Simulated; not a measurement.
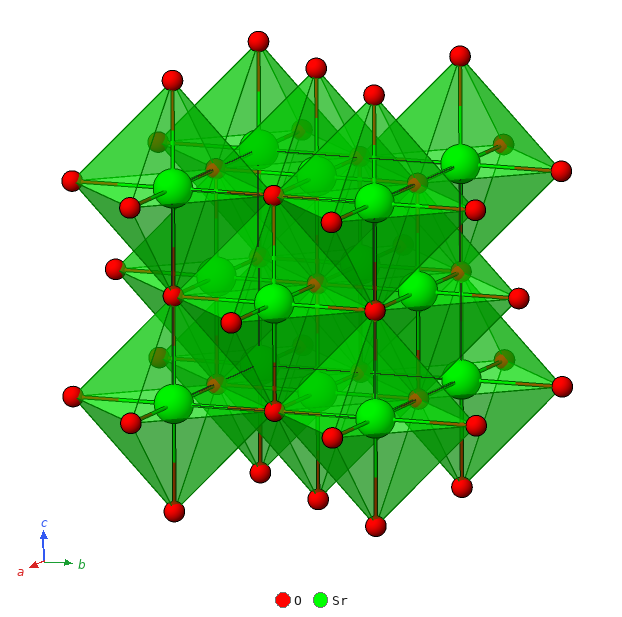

Structure drawing (polyhedral), viewed slightly off an axis. The wireframe shows the drawn cell (a repeat of the simulation cell). A few atoms beyond the faces are included.

SrO, a = 5.137 Å, b = 5.137 Å, c = 5.137 Å, α = 89.36°, β = 89.36°, γ = 89.36°. Strictly the space group is R-3m (No. 166, within 0.01 Å). It is a distorted form of a face-centred cubic structure, space group Fm-3m (No. 225) within 0.25 Å: rock salt (NaCl type). Provenance: a structure type filled with these elements by a generator (whether the compound takes this form wasn't checked). The cell was then strained or its atoms displaced on purpose. A calculation with the program used it as input.

This one geometry was computed with an electronic-structure code (DFT, plane waves, PAW) at four levels of theory: PBE, r2SCAN with spin-orbit coupling, HSE06 and r2SCAN. It was relaxed with r2SCAN and then strained.

> Which level gives the highest pressure at this volume, and what does that say about its equilibrium volume?

Highest: PBE (3.1 GPa), which points to the largest equilibrium volume. Lowest, with the smallest volume: r2SCAN with spin-orbit coupling (1.3 GPa), HSE06 (0.9 GPa) and r2SCAN (1.3 GPa). Levels within 0.5 GPa of each other can't be told apart.

> How does the band gap change with the level of theory?

PBE: a gap of 3.30 eV, indirect; r2SCAN with spin-orbit coupling: a gap of 3.76 eV, indirect; r2SCAN: a gap of 3.78 eV, indirect; HSE06: a gap of 4.78 eV, indirect.

> Collect the results in a table.

| level | cutoff (eV) | k-mesh of the run's cell | gap (eV) | pressure (GPa) |
| --- | --- | --- | --- | --- |
| PBE | 420 | 8×8×8 | 3.30 | 3.1 |
| r2SCAN with spin-orbit coupling | 500 | 8×8×8 | 3.76 | 1.3 |
| HSE06 | 420 | 6×6×6 | 4.78 | 0.9 |
| r2SCAN | 500 | 8×8×8 | 3.78 | 1.3 |

Gaps are taken on the k-mesh, the band path or extra points of each run.

Timing: 4 timed runs behind this (inputs of 2 atoms) needed 0.93 to 14 s of wall time each, on 2 threads of AMD EPYC 7R13 (Zen 3), plus one NVIDIA H100 GPU for 2 of the runs. Among them: PBE single point, 0.93 s on 2 threads; r2SCAN single point, 1.8 s on 2 threads; HSE06 single point, 14 s on one NVIDIA H100 GPU, with 2 threads. The times give a sense of scale, and aren't a controlled comparison. The hosts were shared, and the program was a development build.
